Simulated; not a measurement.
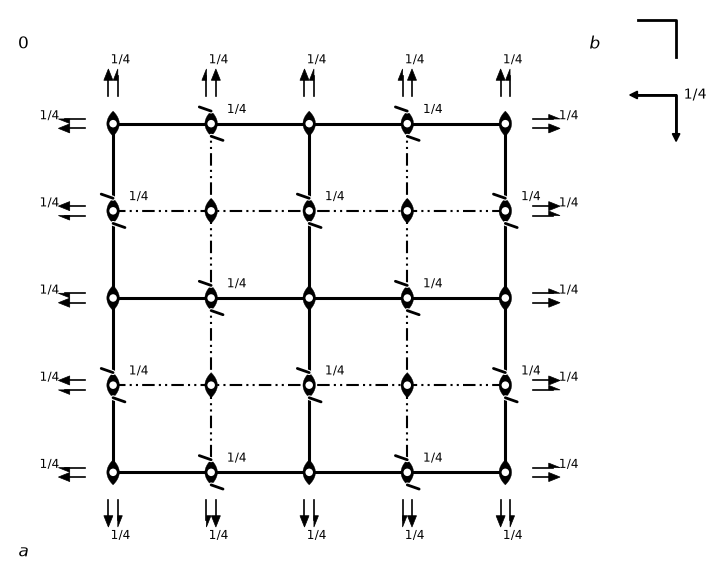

Symmetry elements of a space group, projected down c, computed from the operations of a computed or model structure of composition Te, which need not be its known form.

Symbols follow the International Tables: origin at the upper left, the third axis towards the viewer; heavy, dashed, dotted, dash-dotted and dash-dot-dot lines are mirror, in-plane glide, out-of-plane glide, diagonal (n; with arrows d) and double (e) glide planes seen edge on; arrows at the rim are 2 (full head) and 2₁ (half head) axes in the plane; the corner sign is a plane parallel to the page; fractions are heights. Handed screw axes carry their printed symbol instead of tails.

### Which space group is it?

No. 69, Fmmm; face-centred orthorhombic, point group mmm, 32 general positions a cell.

### List the elements shown.

2₁ axes along c at (0, 1/4), (0, 3/4), (1/4, 0), (1/4, 1/2), (1/2, 1/4), (1/2, 3/4), (3/4, 0), (3/4, 1/2); 2 axes along c at (0, 0), (0, 1/2), (1/4, 1/4), (1/4, 3/4), (1/2, 0), (1/2, 1/2), (3/4, 1/4), (3/4, 3/4); inversion centres at (0, 0), (0, 1/4; c height 1/4), (0, 1/2), (0, 3/4; c height 1/4), (1/4, 0; c height 1/4), (1/4, 1/4), (1/4, 1/2; c height 1/4), (1/4, 3/4), (1/2, 0), (1/2, 1/4; c height 1/4), (1/2, 1/2), (1/2, 3/4; c height 1/4), (3/4, 0; c height 1/4), (3/4, 1/4), (3/4, 1/2; c height 1/4), (3/4, 3/4); mirror planes normal to a, at x = 0, 1/2; e glide planes normal to a, at x = 1/4, 3/4; mirror planes normal to b, at y = 0, 1/2; e glide planes normal to b, at y = 1/4, 3/4; a mirror plane normal to c at height 0; an e glide plane normal to c at height 1/4; 2 axes along a at heights 0, 1/4; 2 axes along b at heights 0, 1/4; 2₁ axes along a at heights 0, 1/4; 2₁ axes along b at heights 0, 1/4. Heights repeat every half period; positions are (a, b) fractions, modulo 1.

### Write the general positions (in any order).

For each centring vector (0, 0, 0), (1/2, 0, 1/2), (1/2, 1/2, 0), (0, 1/2, 1/2):
x, y, z
−x, −y, −z
−x, −y, z
x, y, −z
x, −y, −z
−x, y, z
−x, y, −z
x, −y, z

Cost: the PBEsol cell relaxation behind this (2 atoms in its input) took 3.2 min (wall time) on one thread (processor not recorded). The program was a development build.
